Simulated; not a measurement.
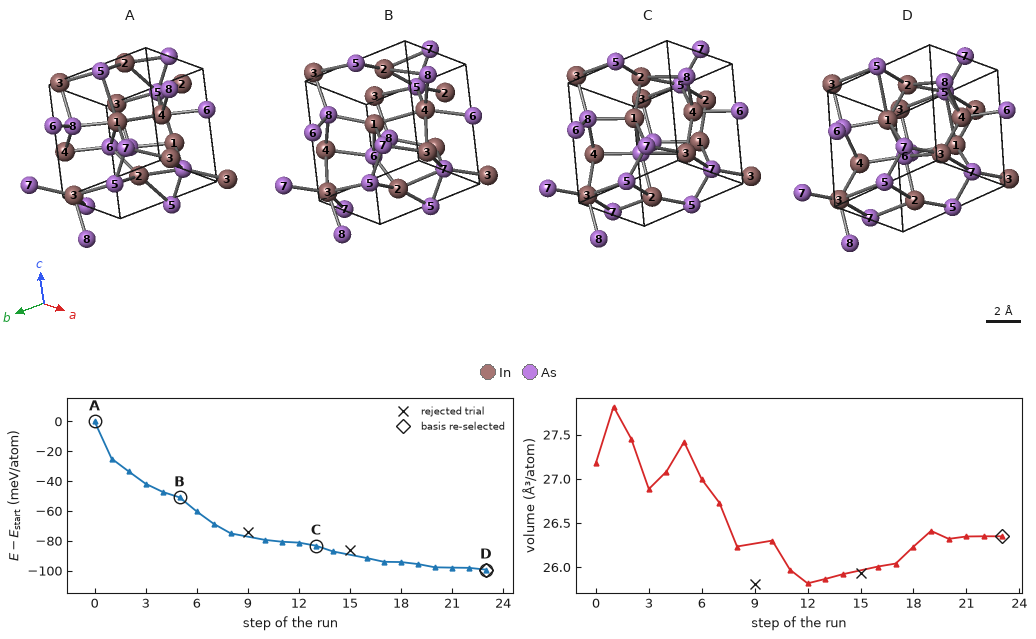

Frames of a relaxation of an amorphous cell of composition InAs (coarse preliminary run), marked on the history of the run. A ball-and-stick model of the cell of the calculation, seen from a free direction.

Case: atoms packed at random at 1.00 times the crystal's volume, relaxed further on a centred mesh.

All numbers below come from DFT PBE, scalar-relativistic, plane waves, PAW.

Input file:
```yaml
crystal:
  lattice:
    - [5.4454179049, -0.9892093908, -0.7405828335]
    - [-0.8844268503, 6.2446361781, -0.7351695404]
    - [-0.6197133608, -0.6964637224, 6.7615346773]
  atoms:
    - { symbol: In, position: [0.118535176, 0.4350663111, 0.5072186463] }
    - { symbol: In, position: [0.436121453, 0.4586940744, 0.0982988898] }
    - { symbol: In, position: [0.0653041794, 0.9274956542, 0.0076663969] }
    - { symbol: In, position: [0.4845383254, 0.1856628346, 0.5576295197] }
    - { symbol: As, position: [0.93581792, 0.4388917502, 0.9262462257] }
    - { symbol: As, position: [0.5742077265, 0.7821558013, 0.4864302719] }
    - { symbol: As, position: [0.7451008859, 0.181976572, 0.1230058601] }
    - { symbol: As, position: [0.0467750783, 0.8428538561, 0.5894670262] }
  symmetry: { detect: false }
basis:
  ecutwfc: 420
kpoints:
  mp_grid: { grid: [4, 4, 3] }
hamiltonian:
  xc: pbe
scf:
  occupations: { method: gaussian, width: 0.1 }
  lower_state_search: "off"
output:
  forces: true
  stress: true
  eigenvalues: true
relax:
  adjacent_minimum: "off"
  f_tol: 0.04
  max_steps: 25
  cell: { stress_tol: 0.3 }
```

Command:
```bash
dft run input.yaml --threads 2 --pin off --max-ram 5120MiB --backend cpu --events-out ev --progress --plain --runs-dir out
```

**What happens along the run?**

The energy falls by 99.2 meV per atom in 20 accepted moves (23 points after the start). The largest force component goes from 0.56 to 0.021 eV/Å. The pressure goes from 0.96 to 0.09 GPa. The line search rejected the trial steps at points 9, 15 of the run, counted from 0. The SCF was repeated once at an unchanged geometry on a basis and grid sized afresh for the cell, which shifted the energy by 1.2 meV per atom at most. In2 moves most relative to the cell: 1.19 Å along [1 2 −3]. Largest moves by element: In 1.19 Å, As 0.78 Å. The drawn cell changes as follows: a 5.584 → 6.114 Å (+9.5 %), b 6.350 → 6.722 Å (+5.9 %), c 6.826 → 6.906 Å (+1.2 %), α 101.7° → 110.5°, β 101.6° → 106.3°, γ 107.1° → 114.1°; the volume changes by −3.1 %. Among the contacts that change: In3–As6 5.309 → 3.134 Å, In1–In4 2.941 → 4.520 Å, As6–As8 3.273 → 4.484 Å, In1–In2 4.019 → 2.843 Å. New near contacts form: In1–In2 (4.02 → 2.84 Å), In3–In4 (3.74 → 2.84 Å). Among the angles between lasting bonds that change: In1–As6–In2 78.5° → 131.2°, As5–In4–As8 120.0° → 86.7°, In2–As6–In4 126.1° → 93.8°. Cost: 13 min on 2 threads of Intel(R) Xeon(R) Processor @ 2.70GHz (shared host), peak memory 0.72 GiB. Energy changes below include the shifts from bases selected anew. From step 0 to 5: In2 moves most (0.67 Å), volume +0.9 %, energy −50.9 meV per atom. From step 5 to 13: In2 moves most (0.63 Å), volume −5.7 %, energy −32.3 meV per atom. From step 13 to 23: In1 moves most (0.42 Å), volume +1.9 %, energy −16.0 meV per atom.

```json
{"step": "0", "E − E(0), meV/atom": "0.00", "largest force component, eV/Å": "0.5582", "pressure, GPa": "0.96", "volume, Å³/atom": "27.181", "note": ""}
{"step": "1", "E − E(0), meV/atom": "-24.87", "largest force component, eV/Å": "0.2286", "pressure, GPa": "-0.57", "volume, Å³/atom": "27.818", "note": ""}
{"step": "2", "E − E(0), meV/atom": "-33.42", "largest force component, eV/Å": "0.1685", "pressure, GPa": "-0.35", "volume, Å³/atom": "27.455", "note": ""}
{"step": "3", "E − E(0), meV/atom": "-41.70", "largest force component, eV/Å": "0.1921", "pressure, GPa": "0.18", "volume, Å³/atom": "26.885", "note": ""}
{"step": "4", "E − E(0), meV/atom": "-47.16", "largest force component, eV/Å": "0.1907", "pressure, GPa": "0.15", "volume, Å³/atom": "27.084", "note": ""}
{"step": "5", "E − E(0), meV/atom": "-50.87", "largest force component, eV/Å": "0.3670", "pressure, GPa": "-0.36", "volume, Å³/atom": "27.419", "note": ""}
{"step": "6", "E − E(0), meV/atom": "-60.24", "largest force component, eV/Å": "0.1584", "pressure, GPa": "-0.13", "volume, Å³/atom": "26.995", "note": ""}
{"step": "7", "E − E(0), meV/atom": "-68.52", "largest force component, eV/Å": "0.1232", "pressure, GPa": "-0.13", "volume, Å³/atom": "26.730", "note": ""}
{"step": "8", "E − E(0), meV/atom": "-74.95", "largest force component, eV/Å": "0.1423", "pressure, GPa": "0.12", "volume, Å³/atom": "26.235", "note": ""}
{"step": "9", "E − E(0), meV/atom": "-73.80", "largest force component, eV/Å": "0.3972", "pressure, GPa": "0.55", "volume, Å³/atom": "25.805", "note": "rejected"}
{"step": "10", "E − E(0), meV/atom": "-79.28", "largest force component, eV/Å": "0.0416", "pressure, GPa": "-0.20", "volume, Å³/atom": "26.301", "note": ""}
{"step": "11", "E − E(0), meV/atom": "-80.52", "largest force component, eV/Å": "0.0538", "pressure, GPa": "0.23", "volume, Å³/atom": "25.972", "note": ""}
{"step": "12", "E − E(0), meV/atom": "-81.11", "largest force component, eV/Å": "0.0830", "pressure, GPa": "0.46", "volume, Å³/atom": "25.817", "note": ""}
{"step": "13", "E − E(0), meV/atom": "-83.17", "largest force component, eV/Å": "0.1039", "pressure, GPa": "0.30", "volume, Å³/atom": "25.867", "note": ""}
{"step": "14", "E − E(0), meV/atom": "-87.01", "largest force component, eV/Å": "0.2711", "pressure, GPa": "-0.09", "volume, Å³/atom": "25.921", "note": ""}
{"step": "15", "E − E(0), meV/atom": "-86.28", "largest force component, eV/Å": "0.1708", "pressure, GPa": "0.22", "volume, Å³/atom": "25.935", "note": "rejected"}
{"step": "16", "E − E(0), meV/atom": "-91.47", "largest force component, eV/Å": "0.0509", "pressure, GPa": "-0.05", "volume, Å³/atom": "26.008", "note": ""}
{"step": "17", "E − E(0), meV/atom": "-93.98", "largest force component, eV/Å": "0.0972", "pressure, GPa": "0.17", "volume, Å³/atom": "26.042", "note": ""}
{"step": "18", "E − E(0), meV/atom": "-94.13", "largest force component, eV/Å": "0.3148", "pressure, GPa": "0.30", "volume, Å³/atom": "26.232", "note": ""}
{"step": "19", "E − E(0), meV/atom": "-95.48", "largest force component, eV/Å": "0.2604", "pressure, GPa": "-0.04", "volume, Å³/atom": "26.412", "note": ""}
{"step": "20", "E − E(0), meV/atom": "-97.66", "largest force component, eV/Å": "0.0340", "pressure, GPa": "0.05", "volume, Å³/atom": "26.321", "note": ""}
{"step": "21", "E − E(0), meV/atom": "-97.86", "largest force component, eV/Å": "0.0170", "pressure, GPa": "0.02", "volume, Å³/atom": "26.348", "note": ""}
{"step": "22", "E − E(0), meV/atom": "-98.02", "largest force component, eV/Å": "0.0227", "pressure, GPa": "0.00", "volume, Å³/atom": "26.350", "note": ""}
{"step": "23", "E − E(0), meV/atom": "-99.20", "largest force component, eV/Å": "0.0214", "pressure, GPa": "0.09", "volume, Å³/atom": "26.350", "note": "same geometry, new basis"}
```

Limits of the set-up: the periodic images lie only 5.6 Å apart, so the values are limited by the cell's size.
